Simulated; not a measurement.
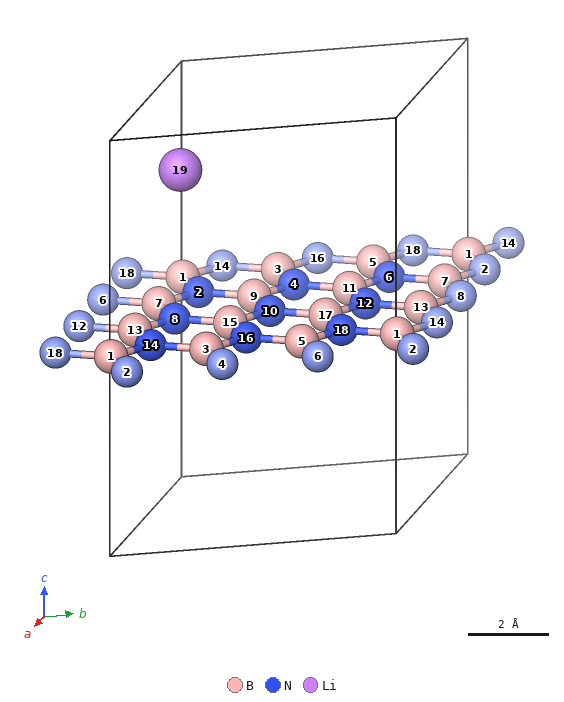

*The starting structure (ball-and-stick view of the cell of the calculation, with the vacuum cut short, seen slightly off an axis; neighbours outside the cell are drawn fainter; atoms are numbered from 1 in the order of the input). An atom can appear more than once, as a periodic image.*

**Nudged elastic band, with input and output: LiB₉N₉ (part 1 of 3)**

- system: LiB₉N₉ (slab, 19 atoms in the cell)
- method: DFT PBE, scalar-relativistic, plane waves, PAW, spin-polarised

It belongs to a series of runs on one base structure; here: band between the two ends. Figures and captions count atoms from 1; the log counts them from 0 in places.

### Output
```
Warning: neb: disabling space-group detection — the band's intermediate images generally break the endpoint symmetry, so no spatial operation reduces the k-mesh or symmetrises the density, except that a semilocal band can use its path's symmetry ahead of convergence; time reversal is kept, so that k and −k are solved as one point where they differ and the mesh holds both, and exact exchange and, on two spinor components, a DFT+U term hold to it where the run has them: on two components no moment then forms, and a state that bears one, which a typed moment (crystal.atoms[].spin; refused beside efield: under a hybrid functional) reaches, can lie lower, under hf by electronvolts; crystal.symmetry.detect: false (a key that needs symmetry detection or time reversal refuses this as the deck is read) with time_reversal: false beside it drops time reversal too
Engine: dft, x86_64-unknown-linux-gnu
Pseudopotentials: kind: paw
Pseudopotential: B, paw, valence charge 3, recommended cutoff 420 eV (normal), B.paw
Pseudopotential: N, paw, valence charge 5, recommended cutoff 420 eV (normal), N.paw
Pseudopotential: Li, paw, valence charge 3, recommended cutoff 420 eV (normal), Li.paw
Functional definition: PBE
  parameter kappa = 0.804
  parameter beta = 0.06672455060314922
  exchange = pbe_x(kappa = kappa, mu = beta*pi^2/3)
  correlation = pbe_c(beta = beta)
parallel-image band execution: 2 concurrent image workers
NEB image 0
Crystal: 19 atoms, lattice volume = 589.253 Å³
Basis set: ecut = 420 eV, 11561 PW (Γ), exchange–correlation on 108×108×162 points (8 copies of the dense FFT grid, shifted against one another)
Bands: 57, of which v1, the nominal top of the filled ones, is band 38 counted from 1 (37 counted from 0)
Symmetry: 1 space group operations
k-points: 4
Non-local potential: B, projectors of the file, l = 0: 2, l = 1: 2, l = 2: 1
Non-local potential: N, projectors of the file, l = 0: 2, l = 1: 2, l = 2: 1
Non-local potential: Li, projectors of the file, l = 0: 3, l = 1: 2, l = 2: 1
PAW form: soft (Blöchl's): semilocal exchange-correlation on the pseudo side does not see the compensation charge
PAW one-centre angular grid: B, 110 points (default); XC on 64 Gauss nodes
PAW one-centre angular grid: N, 110 points (default); XC on 64 Gauss nodes
PAW one-centre angular grid: Li, 110 points (default); XC on 64 Gauss nodes
Starting moments: Σ|m| = 0.45 μB on 1 of 19 sites
Initial wavefunctions: pseudopotential atomic-orbital guess
Functional: x = pbe(κ = 0.804, μ = 0.2195149727645171), c = pbe(β = 0.06672455060314922)
SCF iter   1: F=—  HF=-5103.016743 eV  |F-HF|=—  |Δ(HF+E_count)|=         —  Δρ=4.42e-2 (↑4.42e-2 ↓4.39e-2)  dr2=5.41e1  dr2_m=3.60e-1  M=0.004 μB ∫|m|=0.014 μB  β_m=0.30  ethr=3.10e-3  ⟨swp⟩=11.9  Hψ=2952  notcnv=0  defer=26
preconditioner: auto → Resta (q_TF=auto, 1.935 Å⁻¹)  ε∞=1.7  [insulator: Δε(μ)=0.082 eV  Ē_g=13.752 eV  σ=0.020 eV  W_gap=0.77  n_scr=72 (ndim 8)  ℏωp=11.3 eV  f_vac=0.551  D(μ)=12.03/eV (n_scr^D=66)  ε∞_Penn≈1.7  vacuum switching on, ρ_ref=1.4e-2 e/Å³]
spin=Collinear: Resta preconditioning applied to the charge; magnetization (m = ρ↑ − ρ↓) channel mixes plain (no charge-response kernel on spin).
SCF iter   2: F=—  HF=-5087.871212 eV  |F-HF|=—  |Δ(HF+E_count)|=    1.51e1  Δρ=2.14e-2 (↑2.14e-2 ↓2.13e-2)  dr2=9.50e0  dr2_m=1.66e-1  M=0.502 μB ∫|m|=0.503 μB  β_m=0.30  ethr=3.10e-3  ⟨swp⟩=5.5  Hψ=1213  notcnv=0  defer=86
SCF iter   3: F=—  HF=-5085.243131 eV  |F-HF|=—  |Δ(HF+E_count)|=    2.63e0  Δρ=1.17e-2 (↑1.17e-2 ↓1.17e-2)  dr2=1.72e0  dr2_m=8.27e-2  M=0.607 μB ∫|m|=0.607 μB  β_m=1.00  ethr=3.10e-3  ⟨swp⟩=3.2  Hψ=805  notcnv=0  defer=92
SCF iter   4: F=—  HF=-5084.867631 eV  |F-HF|=—  |Δ(HF+E_count)|=   3.75e-1  Δρ=4.35e-3 (↑4.35e-3 ↓4.26e-3)  dr2=2.09e-1  dr2_m=4.67e-3  M=0.999 μB ∫|m|=1.000 μB  β_m=1.00  ethr=2.29e-3  ⟨swp⟩=3.5  Hψ=909  notcnv=0  defer=92
SCF iter   5: F=—  HF=-5084.925769 eV  |F-HF|=—  |Δ(HF+E_count)|=   5.81e-2  Δρ=1.07e-3 (↑1.07e-3 ↓1.01e-3)  dr2=1.77e-2  dr2_m=1.58e-4  M=1.000 μB ∫|m|=1.004 μB  β_m=1.00  ethr=2.79e-4  ⟨swp⟩=6.2  Hψ=816  notcnv=0  defer=97
SCF iter   6: F=—  HF=-5084.939147 eV  |F-HF|=—  |Δ(HF+E_count)|=   1.34e-2  Δρ=2.28e-4 (↑2.28e-4 ↓2.19e-4)  dr2=1.05e-3  dr2_m=2.08e-5  M=1.000 μB ∫|m|=1.001 μB  β_m=0.30  ethr=2.36e-5  ⟨swp⟩=3.8  Hψ=785  notcnv=0  defer=108
Mixer restart at iter 6: flushing history
spin-set hold released at iteration 6 (site moments contracting): the magnetisation degrees of freedom join the quasi-Newton model from the next iteration; the mixer history was flushed
SCF iter   7: F=—  HF=-5084.943988 eV  |F-HF|=—  |Δ(HF+E_count)|=   4.84e-3  Δρ=1.48e-4 (↑1.48e-4 ↓1.37e-4)  dr2=4.83e-4  dr2_m=1.32e-5  M=1.000 μB ∫|m|=1.001 μB  β_m=0.65  ethr=1.40e-6  ⟨swp⟩=2.5  Hψ=685  notcnv=0  defer=108
SCF iter   8: F=—  HF=-5084.949167 eV  |F-HF|=—  |Δ(HF+E_count)|=   5.18e-3  Δρ=1.11e-4 (↑1.11e-4 ↓1.11e-4)  dr2=2.23e-4  dr2_m=7.34e-7  M=1.000 μB ∫|m|=1.001 μB  β_m=0.54  ethr=6.44e-7  ⟨swp⟩=3.2  Hψ=731  notcnv=0  defer=108
SCF iter   9: F=—  HF=-5084.949129 eV  |F-HF|=—  |Δ(HF+E_count)|=   3.82e-5  Δρ=1.42e-5 (↑1.29e-5 ↓1.42e-5)  dr2=2.79e-6  dr2_m=4.02e-7  M=1.000 μB ∫|m|=1.001 μB  β_m=0.75  ethr=2.97e-7  ⟨swp⟩=3.0  Hψ=658  notcnv=0  defer=108
SCF iter  10: F=—  HF=-5084.949137 eV  |F-HF|=—  |Δ(HF+E_count)|=   8.55e-6  Δρ=3.54e-6 (↑3.54e-6 ↓3.39e-6)  dr2=3.38e-7  dr2_m=1.92e-8  M=1.000 μB ∫|m|=1.001 μB  β_m=0.87  ethr=3.72e-9  ⟨swp⟩=3.4  Hψ=743  notcnv=0  defer=108
SCF iter  11: F=—  HF=-5084.949151 eV  |F-HF|=—  |Δ(HF+E_count)|=   1.37e-5  Δρ=3.68e-6 (↑3.68e-6 ↓3.59e-6)  dr2=3.43e-7  dr2_m=2.66e-10  M=1.000 μB ∫|m|=1.001 μB  β_m=0.68  ethr=1.33e-10  ⟨swp⟩=5.8  Hψ=1559  notcnv=0
iter 12 did not close the SCF: its close was put off for a magnetic moment that had not settled (scf_convergence_deferred on its scf_iter line)
SCF iter  12: F=-5084.949151 eV  HF=-5084.949151 eV  |F-HF|=1.97e-7  |Δ(HF+E_count)|=   2.64e-7  Δρ=4.91e-7 (↑4.91e-7 ↓4.58e-7)  dr2=6.53e-9  dr2_m=3.77e-10  M=1.000 μB ∫|m|=1.001 μB  β_m=0.83  ethr=1.33e-10  ⟨swp⟩=2.8  Hψ=1547  notcnv=0
SCF iter  13: F=-5084.949151 eV  HF=-5084.949151 eV  |F-HF|=1.63e-8  |Δ(HF+E_count)|=   1.91e-7  Δρ=1.37e-7 (↑1.37e-7 ↓9.26e-8)  dr2=9.68e-10  dr2_m=1.67e-11  M=1.000 μB ∫|m|=1.001 μB  ethr=8.71e-12  ⟨swp⟩=1.0  Hψ=1205  notcnv=0
SCF 1 converged in 13 iterations: F = -5084.949151 eV  dr2 = 9.68e-10
  greatest PAW one-centre occupation: 1.000 electrons in one spin orbital (limit 2), on the Li atom at site 18 (counted from 0), in its partial waves of l = 0
NSCF: frozen V_eff on 4 k-points
NEB image 4
SCF iter   1: F=—  HF=-5103.016856 eV  |F-HF|=—  |Δ(HF+E_count)|=         —  Δρ=4.42e-2 (↑4.42e-2 ↓4.39e-2)  dr2=5.41e1  dr2_m=3.60e-1  M=0.004 μB ∫|m|=0.014 μB  β_m=0.30  ethr=3.10e-3  ⟨swp⟩=12.2  Hψ=3017  notcnv=0  defer=30
preconditioner: auto → Resta (q_TF=auto, 1.935 Å⁻¹)  ε∞=1.7  [insulator: Δε(μ)=0.082 eV  Ē_g=13.751 eV  σ=0.020 eV  W_gap=0.77  n_scr=72 (ndim 8)  ℏωp=11.3 eV  f_vac=0.551  D(μ)=12.02/eV (n_scr^D=66)  ε∞_Penn≈1.7  vacuum switching on, ρ_ref=1.4e-2 e/Å³]
spin=Collinear: Resta preconditioning applied to the charge; magnetization (m = ρ↑ − ρ↓) channel mixes plain (no charge-response kernel on spin).
SCF iter   2: F=—  HF=-5087.871795 eV  |F-HF|=—  |Δ(HF+E_count)|=    1.51e1  Δρ=2.14e-2 (↑2.14e-2 ↓2.13e-2)  dr2=9.48e0  dr2_m=1.66e-1  M=0.502 μB ∫|m|=0.508 μB  β_m=0.30  ethr=3.10e-3  ⟨swp⟩=5.2  Hψ=1231  notcnv=0  defer=86
SCF iter   3: F=—  HF=-5085.244619 eV  |F-HF|=—  |Δ(HF+E_count)|=    2.63e0  Δρ=1.17e-2 (↑1.17e-2 ↓1.17e-2)  dr2=1.72e0  dr2_m=8.27e-2  M=0.607 μB ∫|m|=0.608 μB  β_m=1.00  ethr=3.10e-3  ⟨swp⟩=3.2  Hψ=804  notcnv=0  defer=92
SCF iter   4: F=—  HF=-5084.867257 eV  |F-HF|=—  |Δ(HF+E_count)|=   3.77e-1  Δρ=4.33e-3 (↑4.33e-3 ↓4.24e-3)  dr2=2.07e-1  dr2_m=4.66e-3  M=0.999 μB ∫|m|=1.000 μB  β_m=1.00  ethr=2.30e-3  ⟨swp⟩=3.5  Hψ=909  notcnv=0  defer=92
SCF iter   5: F=—  HF=-5084.925734 eV  |F-HF|=—  |Δ(HF+E_count)|=   5.85e-2  Δρ=1.07e-3 (↑1.07e-3 ↓1.01e-3)  dr2=1.77e-2  dr2_m=1.58e-4  M=1.000 μB ∫|m|=1.003 μB  β_m=1.00  ethr=2.76e-4  ⟨swp⟩=6.4  Hψ=828  notcnv=0  defer=97
SCF iter   6: F=—  HF=-5084.939144 eV  |F-HF|=—  |Δ(HF+E_count)|=   1.34e-2  Δρ=2.25e-4 (↑2.25e-4 ↓2.11e-4)  dr2=1.02e-3  dr2_m=2.01e-5  M=1.000 μB ∫|m|=1.001 μB  β_m=0.30  ethr=2.36e-5  ⟨swp⟩=3.8  Hψ=774  notcnv=0  defer=112
Mixer restart at iter 6: flushing history
[...]
spin-set hold released at iteration 6 (site moments contracting): the magnetisation degrees of freedom join the quasi-Newton model from the next iteration; the mixer history was flushed
NSCF: frozen V_eff on 4 k-points
NEB end point (image 0): max|allowed force component| = 1.265e-2 eV/Å (the criterion of neb.relax_end_points is 1.000e-2)
NEB end point (image 4): max|allowed force component| = 1.265e-2 eV/Å (the criterion of neb.relax_end_points is 1.000e-2)
NEB image 1
preconditioner: auto → Resta (q_TF=auto, 1.935 Å⁻¹)  ε∞=1.7  [insulator: Δε(μ)=0.079 eV  Ē_g=13.747 eV  σ=0.020 eV  W_gap=0.75  n_scr=72 (ndim 8)  ℏωp=11.3 eV  f_vac=0.551  D(μ)=11.90/eV (n_scr^D=66)  ε∞_Penn≈1.7  vacuum switching on, ρ_ref=1.4e-2 e/Å³]
spin=Collinear: Resta preconditioning applied to the charge; magnetization (m = ρ↑ − ρ↓) channel mixes plain (no charge-response kernel on spin).
Mixer restart at iter 5: flushing history
spin-set hold released at iteration 5 (site moments contracting): the magnetisation degrees of freedom join the quasi-Newton model from the next iteration; the mixer history was flushed
NEB image 2
preconditioner: auto → Resta (q_TF=auto, 1.935 Å⁻¹)  ε∞=1.7  [insulator: Δε(μ)=0.078 eV  Ē_g=13.746 eV  σ=0.020 eV  W_gap=0.74  n_scr=72 (ndim 8)  ℏωp=11.3 eV  f_vac=0.551  D(μ)=11.88/eV (n_scr^D=66)  ε∞_Penn≈1.7  vacuum switching on, ρ_ref=1.4e-2 e/Å³]
spin=Collinear: Resta preconditioning applied to the charge; magnetization (m = ρ↑ − ρ↓) channel mixes plain (no charge-response kernel on spin).
Mixer restart at iter 5: flushing history
spin-set hold released at iteration 5 (site moments contracting): the magnetisation degrees of freedom join the quasi-Newton model from the next iteration; the mixer history was flushed
NEB image 3
preconditioner: auto → Resta (q_TF=auto, 1.935 Å⁻¹)  ε∞=1.7  [insulator: Δε(μ)=0.080 eV  Ē_g=13.747 eV  σ=0.020 eV  W_gap=0.76  n_scr=72 (ndim 8)  ℏωp=11.3 eV  f_vac=0.551  D(μ)=11.89/eV (n_scr^D=66)  ε∞_Penn≈1.7  vacuum switching on, ρ_ref=1.4e-2 e/Å³]
spin=Collinear: Resta preconditioning applied to the charge; magnetization (m = ρ↑ − ρ↓) channel mixes plain (no charge-response kernel on spin).
Mixer restart at iter 5: flushing history
spin-set hold released at iteration 5 (site moments contracting): the magnetisation degrees of freedom join the quasi-Newton model from the next iteration; the mixer history was flushed
NEB iter   1: max|band force component| = 3.360e-1 eV/Å  barrier→ = 0.0112 eV  barrier← = 0.0112 eV  CI = image 2  Δτ_max = 0.0190 Å  (62 SCF iters)
  M     (μB):  +1.0000  +1.0000  +1.0000  +1.0000  +1.0000
  M_abs (μB):   1.0009   1.0007   1.0007   1.0007   1.0009
NEB image 1
Initial density: handed on by an earlier stage of this run
Starting moments: Σ|m| = 0.45 μB on 1 of 19 sites; this step starts from the density that it was given
Initial wavefunctions: those handed on with the density
preconditioner: auto → Resta (q_TF=auto, 1.935 Å⁻¹)  ε∞=1.9  [insulator: Δε(μ)=1.087 eV  Ē_g=13.525 eV  σ=0.020 eV  W_gap=1.00  n_scr=72 (ndim 8)  ℏωp=13.1 eV  f_vac=0.596  D(μ)=0.00/eV (n_scr^D=0)  ε∞_Penn≈1.9  vacuum switching on, ρ_ref=1.3e-2 e/Å³]
spin=Collinear: Resta preconditioning applied to the charge; magnetization (m = ρ↑ − ρ↓) channel mixes plain (no charge-response kernel on spin).
NEB image 2
preconditioner: auto → Resta (q_TF=auto, 1.935 Å⁻¹)  ε∞=1.9  [insulator: Δε(μ)=1.078 eV  Ē_g=13.511 eV  σ=0.020 eV  W_gap=1.00  n_scr=72 (ndim 8)  ℏωp=13.1 eV  f_vac=0.596  D(μ)=0.00/eV (n_scr^D=0)  ε∞_Penn≈1.9  vacuum switching on, ρ_ref=1.3e-2 e/Å³]
spin=Collinear: Resta preconditioning applied to the charge; magnetization (m = ρ↑ − ρ↓) channel mixes plain (no charge-response kernel on spin).
NEB image 3
preconditioner: auto → Resta (q_TF=auto, 1.935 Å⁻¹)  ε∞=1.9  [insulator: Δε(μ)=1.088 eV  Ē_g=13.526 eV  σ=0.020 eV  W_gap=1.00  n_scr=72 (ndim 8)  ℏωp=13.1 eV  f_vac=0.596  D(μ)=0.00/eV (n_scr^D=0)  ε∞_Penn≈1.9  vacuum switching on, ρ_ref=1.3e-2 e/Å³]
spin=Collinear: Resta preconditioning applied to the charge; magnetization (m = ρ↑ − ρ↓) channel mixes plain (no charge-response kernel on spin).
NEB iter   2: max|band force component| = 1.410e-1 eV/Å  barrier→ = 0.0019 eV  barrier← = 0.0019 eV  CI = image 2  Δτ_max = 0.0050 Å  (21 SCF iters)
  M     (μB):  +1.0000  +1.0000  +1.0000  +1.0000  +1.0000
  M_abs (μB):   1.0009   1.0007   1.0007   1.0007   1.0009
NEB image 1
preconditioner: auto → Resta (q_TF=auto, 1.935 Å⁻¹)  ε∞=1.9  [insulator: Δε(μ)=1.122 eV  Ē_g=13.546 eV  σ=0.020 eV  W_gap=1.00  n_scr=72 (ndim 8)  ℏωp=13.1 eV  f_vac=0.596  D(μ)=0.00/eV (n_scr^D=0)  ε∞_Penn≈1.9  vacuum switching on, ρ_ref=1.3e-2 e/Å³]
spin=Collinear: Resta preconditioning applied to the charge; magnetization (m = ρ↑ − ρ↓) channel mixes plain (no charge-response kernel on spin).
NEB image 2
preconditioner: auto → Resta (q_TF=auto, 1.935 Å⁻¹)  ε∞=1.9  [insulator: Δε(μ)=1.142 eV  Ē_g=13.543 eV  σ=0.020 eV  W_gap=1.00  n_scr=72 (ndim 8)  ℏωp=13.1 eV  f_vac=0.596  D(μ)=0.00/eV (n_scr^D=0)  ε∞_Penn≈1.9  vacuum switching on, ρ_ref=1.3e-2 e/Å³]
spin=Collinear: Resta preconditioning applied to the charge; magnetization (m = ρ↑ − ρ↓) channel mixes plain (no charge-response kernel on spin).
NEB image 3
preconditioner: auto → Resta (q_TF=auto, 1.935 Å⁻¹)  ε∞=1.9  [insulator: Δε(μ)=1.121 eV  Ē_g=13.547 eV  σ=0.020 eV  W_gap=1.00  n_scr=72 (ndim 8)  ℏωp=13.1 eV  f_vac=0.596  D(μ)=0.00/eV (n_scr^D=0)  ε∞_Penn≈1.9  vacuum switching on, ρ_ref=1.3e-2 e/Å³]
spin=Collinear: Resta preconditioning applied to the charge; magnetization (m = ρ↑ − ρ↓) channel mixes plain (no charge-response kernel on spin).
NEB iter   3: max|band force component| = 3.686e-2 eV/Å  barrier→ = 0.0003 eV  barrier← = 0.0003 eV  CI = image 2  Δτ_max = 0.0028 Å  (19 SCF iters)
  M     (μB):  +1.0000  +1.0000  +1.0000  +1.0000  +1.0000
  M_abs (μB):   1.0009   1.0007   1.0007   1.0007   1.0009
NEB image 1
preconditioner: auto → Resta (q_TF=auto, 1.935 Å⁻¹)  ε∞=1.9  [insulator: Δε(μ)=1.119 eV  Ē_g=13.546 eV  σ=0.020 eV  W_gap=1.00  n_scr=72 (ndim 8)  ℏωp=13.1 eV  f_vac=0.596  D(μ)=0.00/eV (n_scr^D=0)  ε∞_Penn≈1.9  vacuum switching on, ρ_ref=1.3e-2 e/Å³]
spin=Collinear: Resta preconditioning applied to the charge; magnetization (m = ρ↑ − ρ↓) channel mixes plain (no charge-response kernel on spin).
NEB image 2
preconditioner: auto → Resta (q_TF=auto, 1.935 Å⁻¹)  ε∞=1.9  [insulator: Δε(μ)=1.137 eV  Ē_g=13.543 eV  σ=0.020 eV  W_gap=1.00  n_scr=72 (ndim 8)  ℏωp=13.1 eV  f_vac=0.596  D(μ)=0.00/eV (n_scr^D=0)  ε∞_Penn≈1.9  vacuum switching on, ρ_ref=1.3e-2 e/Å³]
spin=Collinear: Resta preconditioning applied to the charge; magnetization (m = ρ↑ − ρ↓) channel mixes plain (no charge-response kernel on spin).
NEB image 3
preconditioner: auto → Resta (q_TF=auto, 1.935 Å⁻¹)  ε∞=1.9  [insulator: Δε(μ)=1.118 eV  Ē_g=13.547 eV  σ=0.020 eV  W_gap=1.00  n_scr=72 (ndim 8)  ℏωp=13.1 eV  f_vac=0.596  D(μ)=0.00/eV (n_scr^D=0)  ε∞_Penn≈1.9  vacuum switching on, ρ_ref=1.3e-2 e/Å³]
spin=Collinear: Resta preconditioning applied to the charge; magnetization (m = ρ↑ − ρ↓) channel mixes plain (no charge-response kernel on spin).
NEB image 1
NSCF: frozen V_eff on 4 k-points
NEB image 3
NSCF: frozen V_eff on 4 k-points
NEB image 2
NSCF: frozen V_eff on 4 k-points
the band table was solved once a step of the walk had ended and its energy, with any forces and stress, was formed, with the checks that follow a solve (2640 applications of the Hamiltonian). They found nothing against the state; the energy, forces and stress were not computed again (output.eigenvalues in the input reference)
```

The PBE path search behind this (19 atoms in its input) took 9 min (wall time) on 2 threads of AMD EPYC 7R43 (Zen 3), with a peak memory of 1.9 GiB. Command: `dft run input.yaml --threads 2 --pin off --max-ram 5120MiB --backend cpu --events-out ev --progress --plain --runs-dir out`. The host was shared, so the time is rough. The program was a development build.
